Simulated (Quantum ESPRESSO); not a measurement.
CuO: single-point calculation (part 2 of 2)

The same run, continued: CuO (Pm-3m, 2 atoms in the cell); Kohn-Sham DFT of a periodic cell, PBE, SSSP 1.3 efficiency PBE, no spin polarisation (Quantum ESPRESSO 7.5); cutoff 748.31 eV, 10×10×10 k-mesh, fermi-dirac of 0.05 eV. The structure was built on a prototype by a generator; it need not be a known phase.

Geometry of the input (Å; fractional positions):
```
2.5526  0.0000  0.0000
0.0000  2.5526  0.0000
0.0000  0.0000  2.5526
Cu 0.0000  0.0000  0.0000
O  0.5000  0.5000  0.5000
```

## What the program printed, continued
```
    -6.0456   4.7478   8.8169   9.1177   9.4339  11.0086  11.3379  12.5795
    12.9899  19.0752  22.6030  29.4833  31.2940  31.7592  37.6156

          k = 0.0000 0.1000-0.5000 (   780 PWs)   bands (ev):

    -5.8775   4.3293   8.7875   9.0405   9.4299  11.0210  11.5187  12.7157
    13.1062  20.2322  21.1268  29.7489  30.9330  31.5327  37.1843

          k = 0.0000 0.2000 0.2000 (   774 PWs)   bands (ev):

    -6.5898   7.2335   8.0588   9.6039   9.6316  10.8287  11.0334  11.2312
    12.4520  17.5958  26.8796  26.9262  32.5263  32.9798  38.5660

          k = 0.0000 0.2000 0.3000 (   775 PWs)   bands (ev):

    -6.1922   6.1799   8.0929   9.4826   9.6630  10.8037  11.0606  11.4907
    12.6586  18.6087  24.7132  27.2017  32.3373  32.8639  38.8993

          k = 0.0000 0.2000 0.4000 (   784 PWs)   bands (ev):

    -5.8302   5.2089   8.2548   9.3623   9.6067  10.8422  11.3189  11.7196
    12.7923  19.5929  22.7200  27.5179  31.8427  32.6384  39.1042

          k = 0.0000 0.2000-0.5000 (   774 PWs)   bands (ev):

    -5.6797   4.8361   8.3145   9.3138   9.5778  10.8661  11.4829  11.7865
    12.8380  20.3953  21.5177  27.6718  31.5699  32.5247  39.4078

          k = 0.0000 0.3000 0.3000 (   770 PWs)   bands (ev):

    -5.8493   6.3515   7.3871   9.6405   9.7516  10.6652  11.0558  11.2695
    12.5879  19.1760  24.4113  25.8592  32.4608  33.5178  39.0462

          k = 0.0000 0.3000 0.4000 (   768 PWs)   bands (ev):

    -5.5426   5.8621   7.4776   9.7054   9.7190  10.6523  11.0175  11.3961
    12.4818  19.3901  23.4097  25.9166  32.0114  33.9665  39.4784

          k = 0.0000 0.3000-0.5000 (   782 PWs)   bands (ev):

    -5.4170   5.5806   7.6196   9.6629   9.7299  10.6811  11.0360  11.4574
    12.4268  19.4212  22.9688  26.0885  31.7123  34.0936  39.6279

          k = 0.0000 0.4000 0.4000 (   774 PWs)   bands (ev):

    -5.2892   6.4020   6.9111   9.6290  10.0722  10.5328  10.7148  11.4438
    12.1340  18.8514  24.1678  25.0919  31.4849  35.4271  38.7350

          k = 0.0000 0.4000-0.5000 (   776 PWs)   bands (ev):

    -5.1865   6.3586   6.9912   9.5410  10.2059  10.5364  10.6197  11.4830
    11.9536  18.5999  24.2386  25.1293  31.1140  36.1504  38.7254

          k = 0.0000-0.5000-0.5000 (   768 PWs)   bands (ev):

    -5.0936   6.7406   6.7406   9.3979  10.4822  10.4822  10.4904  11.5111
    11.6781  18.2833  24.8059  24.8059  30.6868  38.4178  38.8505

          k = 0.1000 0.1000 0.1000 (   766 PWs)   bands (ev):

    -7.0849   8.7419   8.7419   8.8931  10.3028  10.3028  11.3736  11.4838
    11.4838  15.9192  28.1974  28.1974  31.9672  34.8548  34.8548

          k = 0.1000 0.1000 0.2000 (   769 PWs)   bands (ev):

    -6.7775   7.4385   8.7638   9.0313   9.8680  10.5556  11.0838  11.6899
    12.0916  17.0010  26.7747  28.3683  31.5183  33.7837  36.9173

          k = 0.1000 0.1000 0.3000 (   769 PWs)   bands (ev):

    -6.3546   5.9914   8.7408   9.1647   9.6069  10.8070  11.0503  11.9534
    12.6326  18.1306  24.7212  28.5872  31.5458  32.5002  39.3278

          k = 0.1000 0.1000 0.4000 (   779 PWs)   bands (ev):

    -5.9663   4.9052   8.6695   9.1621   9.5164  10.9177  11.3492  12.1257
    13.0169  19.3384  22.6374  28.7500  31.5745  31.6092  38.8770

          k = 0.1000 0.1000-0.5000 (   780 PWs)   bands (ev):

    -5.8038   4.4983   8.6312   9.1429   9.5027  10.9456  11.5283  12.1770
    13.1578  20.6921  20.9306  28.7970  31.2628  31.6254  38.5186

          k = 0.1000 0.2000 0.2000 (   776 PWs)   bands (ev):

    -6.4923   7.3835   8.0491   9.0040   9.8918  10.4751  11.2043  11.4741
    12.2941  17.8696  26.8565  26.9807  31.1532  33.8556  37.0885

          k = 0.1000 0.2000 0.3000 (   774 PWs)   bands (ev):

    -6.1029   6.3118   8.0810   9.1658   9.7720  10.6232  11.0742  11.5517
    12.6256  18.7487  24.8290  27.0074  31.5847  32.9363  38.0385

          k = 0.1000 0.2000 0.4000 (   775 PWs)   bands (ev):

    -5.7493   5.3447   8.1723   9.3269   9.6968  10.7309  11.1809  11.5613
    12.9015  19.6399  22.8692  27.0191  32.0922  32.1851  38.3739

          k = 0.1000 0.2000-0.5000 (   780 PWs)   bands (ev):

    -5.6027   4.9757   8.1908   9.3924   9.6714  10.7829  11.2792  11.5327
    13.0100  20.3415  21.7483  27.0001  31.9381  32.3035  38.3736

          k = 0.1000 0.3000 0.3000 (   774 PWs)   bands (ev):

    -5.7632   6.4905   7.3454   9.3054   9.8537  10.5997  10.8908  11.4741
    12.6374  19.2026  24.5407  25.6007  32.2829  32.8356  37.6829

          k = 0.1000 0.3000 0.4000 (   771 PWs)   bands (ev):

    -5.4594   5.9538   7.4187   9.5122   9.8453  10.6205  10.7556  11.4947
    12.6696  19.4167  23.4215  25.4927  32.3096  33.1388  37.6596

          k = 0.1000 0.3000-0.5000 (   778 PWs)   bands (ev):

    -5.3349   5.6615   7.5274   9.6975   9.7741  10.6365  10.6709  11.5171
    12.6922  19.4729  22.9367  25.5259  32.0953  33.5215  37.5639

          k = 0.1000 0.4000 0.4000 (   775 PWs)   bands (ev):

    -5.2035   6.4306   6.8422   9.6016   9.8867  10.5500  10.6707  11.4969
    12.4246  18.9192  23.9172  24.6831  31.8225  34.4107  37.6272

          k = 0.1000 0.4000-0.5000 (   770 PWs)   bands (ev):

    -5.0997   6.3459   6.9102   9.6782   9.8013  10.5575  10.6773  11.5085
    12.3143  18.6776  23.9281  24.6376  31.5312  35.1758  37.5511

          k = 0.1000-0.5000-0.5000 (   760 PWs)   bands (ev):

    -5.0047   6.6613   6.6613   9.5797   9.7643  10.6917  10.6917  11.5142
    12.1104  18.3571  24.3422  24.3422  31.1739  36.9031  37.5847

          k = 0.2000 0.2000 0.2000 (   769 PWs)   bands (ev):

    -6.2231   7.7055   8.0127   8.0127  10.1647  10.1647  11.0729  12.0345
    12.0345  18.4277  26.6148  26.6148  29.9853  35.0635  35.0635

          k = 0.2000 0.2000 0.3000 (   772 PWs)   bands (ev):

    -5.8575   6.6479   7.9466   8.4572   9.9923  10.4504  10.8831  11.8145
    12.5615  19.0149  24.9554  26.1797  30.5126  33.6748  36.2052

          k = 0.2000 0.2000 0.4000 (   775 PWs)   bands (ev):

    -5.5277   5.7102   7.8790   9.0775   9.9248  10.5772  10.7551  11.6559
    12.9542  19.6545  23.1653  25.7098  31.6320  32.9896  36.5346

          k = 0.2000 0.2000-0.5000 (   776 PWs)   bands (ev):

    -5.3917   5.3565   7.8505   9.3859   9.9101  10.6151  10.6387  11.6174
    13.1028  20.1115  22.2535  25.5033  32.2447  32.8007  36.3628

          k = 0.2000 0.3000 0.3000 (   763 PWs)   bands (ev):

    -5.5265   6.8596   7.2383   8.3998  10.1337  10.5322  10.6864  11.9235
    12.6316  19.2538  24.5665  24.8695  30.7416  33.8030  35.9250

          k = 0.2000 0.3000 0.4000 (   769 PWs)   bands (ev):

    -5.2308   6.1752   7.2699   8.7378  10.1277  10.6059  10.7071  11.7613
    12.8711  19.4687  23.2891  24.3576  31.7762  33.4219  36.0683

          k = 0.2000 0.3000-0.5000 (   774 PWs)   bands (ev):

    -5.1097   5.8613   7.3003   8.9565  10.0990  10.6778  10.6784  11.6646
    12.9895  19.5852  22.7344  24.1388  32.5815  33.1502  35.7751

          k = 0.2000 0.4000 0.4000 (   775 PWs)   bands (ev):

    -4.9676   6.4804   6.6779   8.6261  10.1216  10.8066  10.9522  11.7309
    12.7739  19.1100  23.1291  23.6030  32.3107  33.2528  36.4716

          k = 0.2000 0.4000-0.5000 (   772 PWs)   bands (ev):

    -4.8607   6.3004   6.7212   8.6240  10.0936  11.0066  11.0475  11.6252
    12.7516  18.9091  23.0389  23.3686  32.6874  33.1628  36.3646

          k = 0.2000-0.5000-0.5000 (   764 PWs)   bands (ev):

    -4.7596   6.4758   6.4758   8.5221  10.0761  11.2558  11.2558  11.5226
    12.6006  18.5880  23.1388  23.1388  32.4588  33.5478  36.6698

          k = 0.3000 0.3000 0.3000 (   768 PWs)   bands (ev):

    -5.2076   7.1097   7.1097   7.5491  10.5190  10.5190  10.6308  12.4526
    12.4526  19.3288  23.8740  23.8740  30.4181  34.9595  34.9595

          k = 0.3000 0.3000 0.4000 (   770 PWs)   bands (ev):

    -4.9230   6.3907   7.0087   7.8266  10.5319  10.7121  10.9339  12.1129
    12.9064  19.4779  22.8166  23.0025  31.0839  34.5457  35.3153

          k = 0.3000 0.3000-0.5000 (   764 PWs)   bands (ev):

    -4.8066   6.0793   6.9709   7.9714  10.5400  10.7975  11.1904  11.8440
    13.0922  19.5965  22.2991  22.6530  31.6367  34.4391  34.8386

          k = 0.3000 0.4000 0.4000 (   776 PWs)   bands (ev):

    -4.6488   6.4903   6.4988   7.4798  10.6747  11.1292  11.2726  12.2517
    12.9251  19.3746  22.0017  22.2366  30.8172  34.4341  35.8864

          k = 0.3000 0.4000-0.5000 (   770 PWs)   bands (ev):

    -4.5368   6.2281   6.5153   7.4363  10.7034  11.2585  11.7417  11.9859
    13.0143  19.2712  21.8123  21.8346  30.7637  34.2145  35.7696

          k = 0.3000-0.5000-0.5000 (   760 PWs)   bands (ev):

    -4.4267   6.2780   6.2780   7.3072  10.7367  11.5328  12.0274  12.0274
    12.9072  18.9925  21.6355  21.6355  30.3859  34.0925  36.2239

          k = 0.4000 0.4000 0.4000 (   762 PWs)   bands (ev):

    -4.3631   6.3679   6.3679   6.7310  11.1989  11.1989  11.8600  12.8392
    12.8392  19.5728  21.0695  21.0695  29.3719  35.6607  35.6638

          k = 0.4000 0.4000-0.5000 (   770 PWs)   bands (ev):

    -4.2460   6.1621   6.3205   6.6083  11.2179  11.3915  12.4213  12.5087
    13.1075  19.5864  20.5947  20.7741  28.7835  35.4640  35.6126

          k = 0.4000-0.5000-0.5000 (   756 PWs)   bands (ev):

    -4.1264   6.1359   6.1359   6.4156  11.3133  11.5413  12.7765  12.7765
    13.0675  19.5114  20.3399  20.3399  27.9931  35.4822  36.0689

          k =-0.5000-0.5000-0.5000 (   720 PWs)   bands (ev):

    -4.0026   6.0850   6.0850   6.0850  11.5446  11.5446  13.1171  13.1171
    13.1171  19.8007  19.8007  19.8007  27.0364  36.0371  36.0371

     the Fermi energy is    12.7398 ev

!    total energy              =    -254.60305666 Ry
     total all-electron energy =     -3460.329715 Ry
     estimated scf accuracy    <          2.6E-11 Ry
     smearing contrib. (-TS)   =      -0.00164363 Ry
     internal energy E=F+TS    =    -254.60141304 Ry

     The total energy is F=E-TS. E is the sum of the following terms:
     one-electron contribution =     -22.37824632 Ry
     hartree contribution      =      33.52174176 Ry
     xc contribution           =     -52.08463018 Ry
     ewald contribution        =    -114.29405149 Ry
     one-center paw contrib.   =     -99.36622681 Ry

     convergence has been achieved in  10 iterations

     Forces acting on atoms (cartesian axes, Ry/au):

     atom    1 type  1   force =     0.00000000    0.00000000    0.00000000
     atom    2 type  2   force =     0.00000000    0.00000000    0.00000000

     Total force =     0.000000     Total SCF correction =     0.000000

     Computing stress (Cartesian axis) and pressure

          total   stress  (Ry/bohr**3)                   (kbar)     P=      204.34
   0.00138907   0.00000000   0.00000000          204.34        0.00        0.00
   0.00000000   0.00138907   0.00000000            0.00      204.34        0.00
   0.00000000   0.00000000   0.00138907            0.00        0.00      204.34

=------------------------------------------------------------------------------=
   JOB DONE.
=------------------------------------------------------------------------------=
```

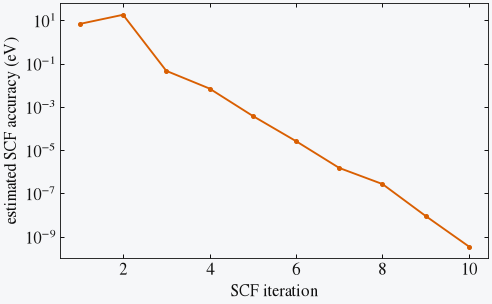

Convergence of the self-consistent field: estimated SCF accuracy against the iteration. The field takes 10 iterations in all.

## Results in brief

| quantity | value |
| --- | --- |
| outcome | converged |
| space group (tolerance 0.01 Å) | Pm-3m (221) |
| electrons treated | 17 |
| free energy | −3464.0511 eV |
| Fermi energy | 12.740 eV |
| gap on the k-point mesh | none (metallic) |
| pressure | 20.43 GPa |
| largest force (length of the vector) | under 0.001 eV/Å |
| hardware | 1 thread of Arm Neoverse V2, 24 GiB of memory available, shared host |
| wall time | 10 s |
| peak memory | 0.1 GiB |

The run has no spin polarisation, so a magnetic state may lie lower. The cell is under a pressure of 20 GPa at this level, so it is not at its equilibrium volume.
